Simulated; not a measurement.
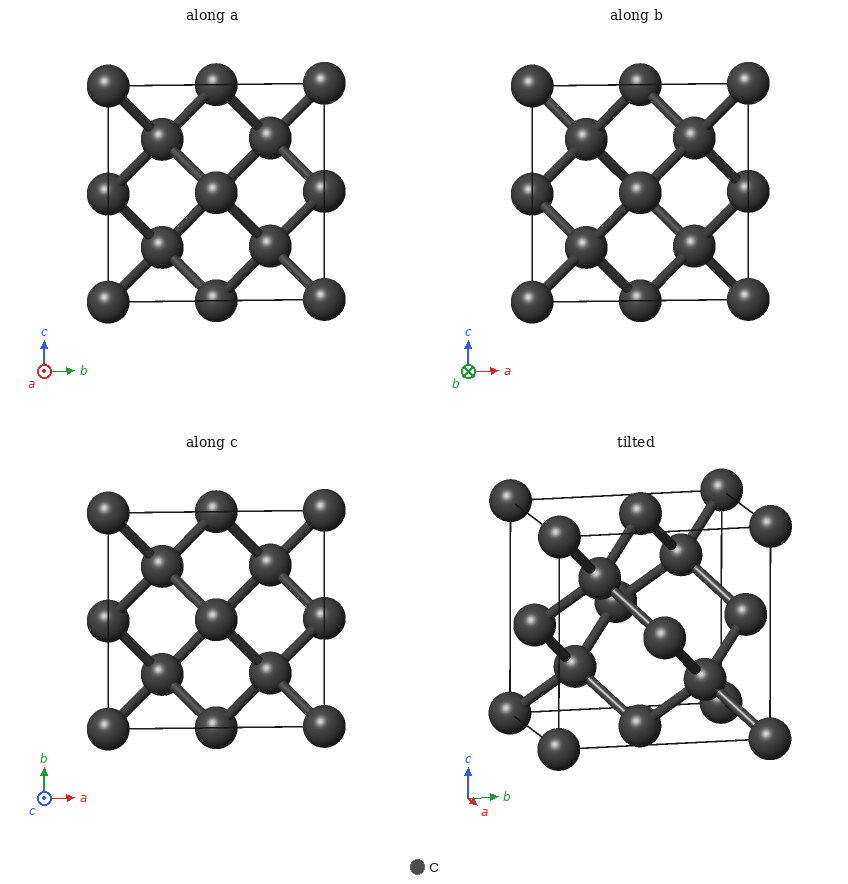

A ball-and-stick rendering, viewed along the a axis, along the b axis, along the c axis and slightly off an axis. The drawn cell (a repeat of the simulation cell) is drawn as a box.

Lattice parameters: a = 3.583 Å, b = 3.583 Å, c = 3.583 Å, α = 89.27°, β = 89.27°, γ = 89.27°. Put a along x and b in the xy plane.

Question: From the views, write a POSCAR file.

Answer:
```
C
1.0
     3.583    0.000    0.000
     0.045    3.583    0.000
     0.045    0.045    3.582
C
8
Direct
  0.0000 0.0000 0.0000
  0.2500 0.2500 0.2500
  0.5000 0.5000 0.0000
  0.7500 0.7500 0.2500
  0.5000 0.0000 0.5000
  0.7500 0.2500 0.7500
  0.0000 0.5000 0.5000
  0.2500 0.7500 0.7500
```

It goes back to a structure type filled with this element by a generator (whether the element takes this form wasn't checked). The cell was then strained or its atoms displaced on purpose. It went into a calculation with the program.

At this level of theory the cell isn't at rest (stretched, at -14 GPa), so its distances can differ from those at equilibrium, the more so the softer the solid.

The HSE06 single point behind this (2 atoms in its input) took 11 s on 4 threads (processor not recorded). The program was a development build.
